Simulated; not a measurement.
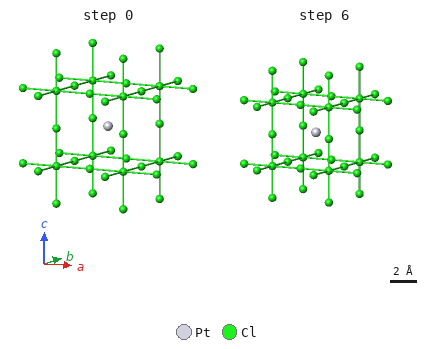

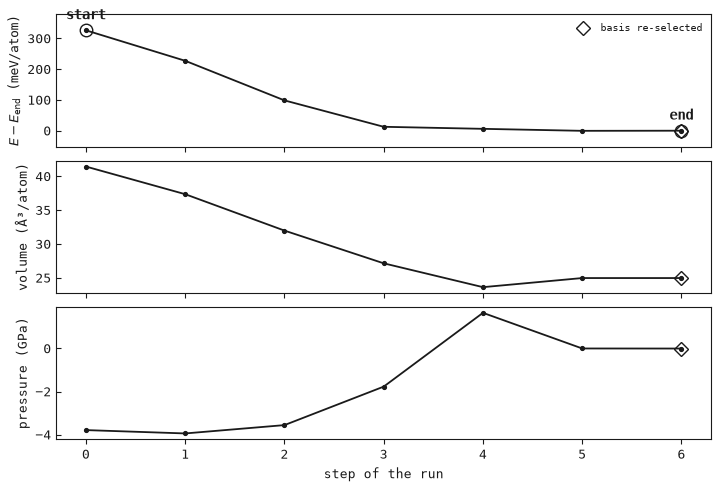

First and last geometry of a relaxation of crystalline PtCl$_{4}$ (a generated structure, set up in Pm-3m) (coarse preliminary run), with the history of the run. Style: ball-and-stick. Shown: the cell of the calculation, from a free direction.

Computed with DFT PBE, scalar-relativistic, plane waves, PAW. Settings: plane-wave cutoff 420 eV; k-point mesh 4 × 4 × 4; occupations gaussian; smearing width 0.1 eV; no spin polarisation; cell and atoms relaxed; force threshold 0.04 eV/Å; at most 70 steps.

Q: Read the history and describe the run.

A: It converged. The energy falls by 326 meV per atom in 5 accepted moves (6 points after the start). All forces vanish by symmetry, so only the cell relaxes. Pressure: −3.79 GPa at the start and 0.00 GPa at the end. At 1 point the geometry stayed and the basis and grid were re-selected for the new cell (energy shift of 0.4 meV per atom at most each time). No atom moves by more than 0.005 Å relative to the cell. Cell: a = b = c 5.918 → 4.998 Å (−15.5 %). Volume −39.7 %. Some distances before and after: Cl–Cl 2.959 → 2.499 Å. The space group stays Pm-3m (No. 221).

| step | E − E(0), meV/atom | pressure, GPa | volume, Å³/atom | note |
| --- | --- | --- | --- | --- |
| 0 | 0.00 | -3.79 | 41.443 |  |
| 1 | -99.11 | -3.94 | 37.360 |  |
| 2 | -227.88 | -3.56 | 31.984 |  |
| 3 | -313.76 | -1.77 | 27.151 |  |
| 4 | -320.39 | 1.65 | 23.629 |  |
| 5 | -326.89 | 0.00 | 24.974 |  |
| 6 | -326.48 | 0.00 | 24.974 | same geometry, new basis |

Cost: the PBE cell relaxation behind this (5 atoms in its input) took 31 s on one thread of Arm Neoverse V1, with a peak memory of 0.41 GiB. Command: `dft run input.yaml --threads 1 --pin off --max-ram 2048MiB --backend cpu --events-out ev --progress --plain --runs-dir out`. The host was shared with other jobs. The program was a development build.
